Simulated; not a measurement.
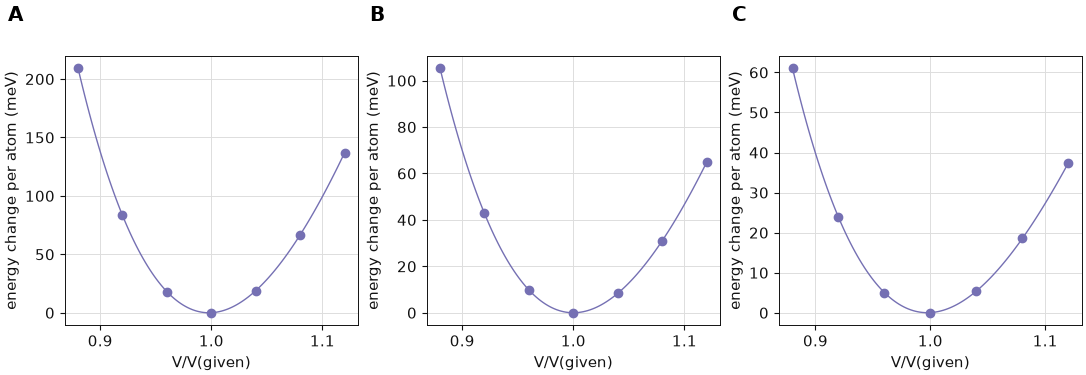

Each panel shows the energy change per atom against V/V(given) for one of these solids: Cd, Im-3m (No. 229), 22.1 Å³/atom; Cu, P6/mmm (No. 191), 11.6 Å³/atom; Rh, P6/mmm (No. 191), 14.1 Å³/atom.

Calculation: plane-wave DFT, scalar-relativistic PAW made under PBE with cores redone for the functional, no dispersion; the given relaxed cell is scaled uniformly, energy at zero smearing counts from the unscaled cell, pressure at the given Fermi-Dirac smearing is positive in compression. Level: r2SCAN, no spin polarisation.

Question: Which panel belongs to which solid?

Answer: A is Rh (energy change per atom from 0 meV to 209 meV, V0 14.08 Å³/atom, B0 264 GPa); B is Cu (energy change per atom from 0 meV to 105 meV, V0 11.64 Å³/atom, B0 156 GPa); C is Cd (energy change per atom from 0.00 meV to 61.03 meV, V0 22.06 Å³/atom, B0 47.4 GPa).

Timing: 21 timed runs behind this (r2SCAN equation of state) took 4 to 33 s of wall time each (median 21 s), on one thread of Intel Xeon Platinum 8259CL (Skylake/Cascade Lake). The hosts were shared, so the times are rough. The program was a development build.
